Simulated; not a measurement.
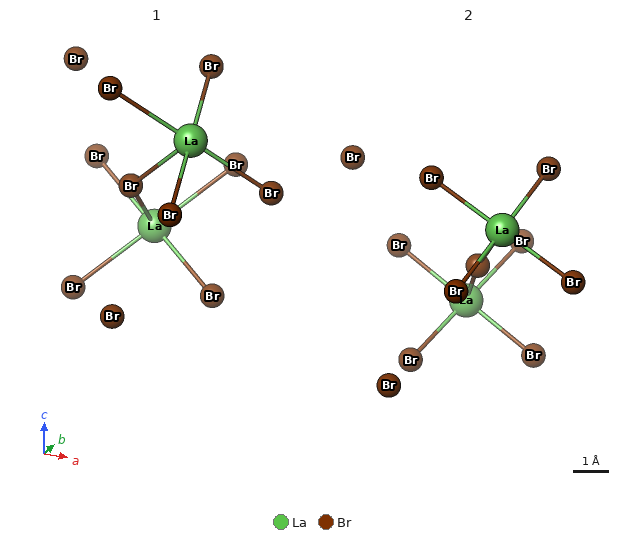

Two geometries of a crystal of LaBr$_{3}$ (built on the ReO3-167 type type), drawn at one scale. One is the start of a relaxation, the other its converged end. Style: ball-and-stick. Shown: the atoms within 5.0 Å of the atom that moves most (axes of the conventional cell (3 times the calculation's cell)), slightly off an axis. Lengths and directions refer to the drawn axes.

Computed with DFT, PBEsol, plane waves, PAW. Set-up: plane-wave cutoff 420 eV; k-point mesh 4 × 4 × 4; occupations fermi dirac; smearing width 0.03 eV; no spin polarisation; cell and atoms relaxed; force threshold 0.01 eV/Å; at most 120 steps.

Q: Which of the two is the end point?

A: Structure 1 is the relaxed one. The largest moves relative to the cell, 1.04 Å, are those of Br atoms. La stays in place. The drawn cell changes as follows: a = b 7.092 → 7.105 Å (+0.2 %), c 17.450 → 20.066 Å (+15.0 %); the volume changes by +15.4 %. Near-neighbour distances that change, for instance: Br–La 2.518 → 2.920 Å. Bond angles that change, for instance: La–Br–La 171.3° → 130.0°. The space group stays R-3c (No. 167). Over 12 accepted moves (15 points after the start) the energy falls by 1125 meV per atom. The largest force component goes from 0.75 to under 0.0001 eV/Å. The pressure goes from 30.32 to 0.00 GPa. The line search rejected the trial step at point 9 of the run, counted from 0. At 2 points the geometry stayed and the basis and grid were re-selected for the new cell (energy shift of 1.2 meV per atom at most each time). The run took 64 s on 4 threads of Intel(R) Xeon(R) Platinum 8175M CPU @ 2.50GHz (Skylake/Cascade Lake), on a shared host, peak memory 0.84 GiB.
